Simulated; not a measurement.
System: corundum-type In₂O₃, space group R-3c (No. 167), 10 atoms in the primitive cell, relaxed with r2SCAN; unstrained, a = 5.508 Å, c = 14.563 Å (hexagonal axes). All lengths are scaled by the strain listed, and the atoms are relaxed again with r2SCAN. Points keep the names and reduced coordinates of the unstrained primitive cell. Computed with an electronic-structure code: r2SCAN, built-in PAW set, no spin polarisation, no spin-orbit coupling, 6×6×6 k mesh, 500 eV cutoff, fixed occupations.

At 0 % the direct gaps are 1.84 eV (Γ), 5.13 eV (Z), 5.58 eV (L) and 5.81 eV (F).

### How does each gap move from −3 % to +3 %?

Γ falls by 1.08 eV, Z falls by 1.22 eV, L falls by 1.37 eV and F falls by 1.58 eV. Straight lines through the points have slopes of −179 at Γ, −205 at Z, −228 at L and −263 at F (meV for each 1 % of strain).

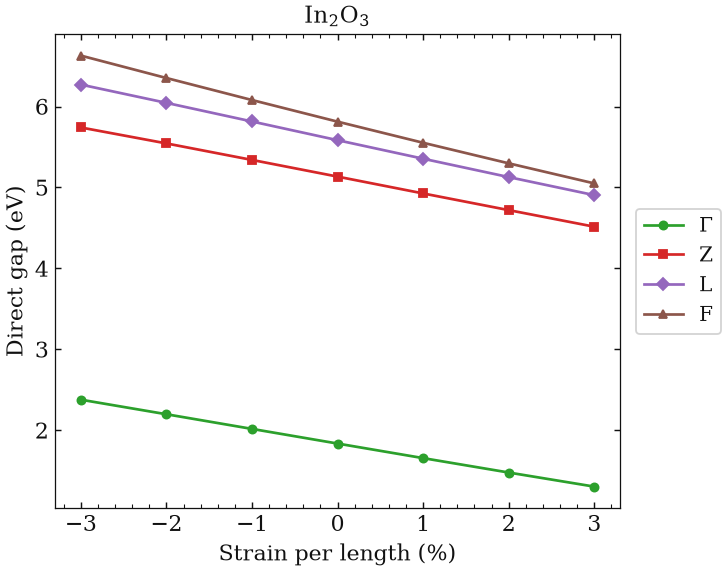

Direct gap at each named k point. The names follow the standardised cell of this lattice; in reduced coordinates of the cell that was run, Z is (0.5, 0.5, 0.5), L is (0.5, 0, 0) and F is (0.5, 0, 0.5).

| strain | Γ (eV) | Z (eV) | L (eV) | F (eV) |
| --- | --- | --- | --- | --- |
| −3 % | 2.38 | 5.74 | 6.27 | 6.63 |
| −2 % | 2.20 | 5.54 | 6.04 | 6.35 |
| −1 % | 2.02 | 5.34 | 5.82 | 6.08 |
| 0 % | 1.84 | 5.13 | 5.58 | 5.81 |
| +1 % | 1.66 | 4.93 | 5.35 | 5.55 |
| +2 % | 1.48 | 4.72 | 5.13 | 5.30 |
| +3 % | 1.30 | 4.52 | 4.91 | 5.05 |

The smallest gap over all k points computed is 2.38, 2.20, 2.01, 1.80, 1.59, 1.39 and 1.19 eV in turn; it lies up to 0.11 eV under the lowest value plotted. The PAW data sets were made with another functional. LDA, GGA and most meta-GGA functionals understate gaps. The cell was built by a generator and needn't be a form met in nature. The usual form of In2O3 is bixbyite.

Time and hardware: 7 timed runs behind this (r2SCAN single point; inputs of 10 atoms) took 10 to 12 s of wall time each (median 11 s), on 2 threads of AMD EPYC 7R13 (Zen 3). Launch command: `dft run input.yaml --threads 2 --pin off --max-ram 29491MiB --backend cpu --events-out ev --progress --plain --runs-dir out`. The hosts were shared, and the program was a development build.
